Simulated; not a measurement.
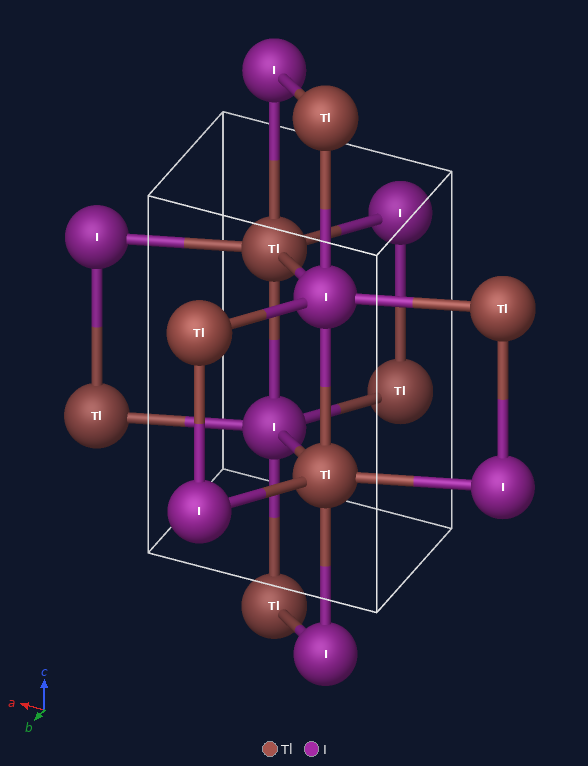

Drawn in the ball-and-stick manner and seen from a general direction. The frame is the conventional unit cell; atoms at its boundary are shown with their periodic copies. Bonded atoms from the next cells complete the picture.

TlI, space group P6_3/mmc (No. 194), a = 5.74 Å, b = 5.74 Å, c = 6.74 Å, α = 90.00°, β = 90.00°, γ = 120.00°.

Method used: DFT, PBE, plane waves, PAW. It ran with a kinetic-energy cutoff of 420 eV, k-grid 6×6×4, Fermi-Dirac smearing of 0.02 eV, no spin polarisation.

> Is the electronic structure metallic or gapped?

A semiconductor at this level, with a gap of 2.56 eV, direct.

> What is the computed pressure?

The computed pressure is 2.3 GPa (compressed: it would expand).

It derives from a structure type filled with these elements by a generator (whether the compound takes this form wasn't checked). The cell was then strained or its atoms displaced on purpose. It went into a calculation with the program.

The PBE single point behind this (4 atoms in its input) took 12 s of wall time on 4 threads (processor not recorded). The command was `dft run input.yaml --threads 4 --pin off --max-ram 3686MiB --backend cpu --events-out ev --progress --plain --runs-dir out`. The program was a development build.
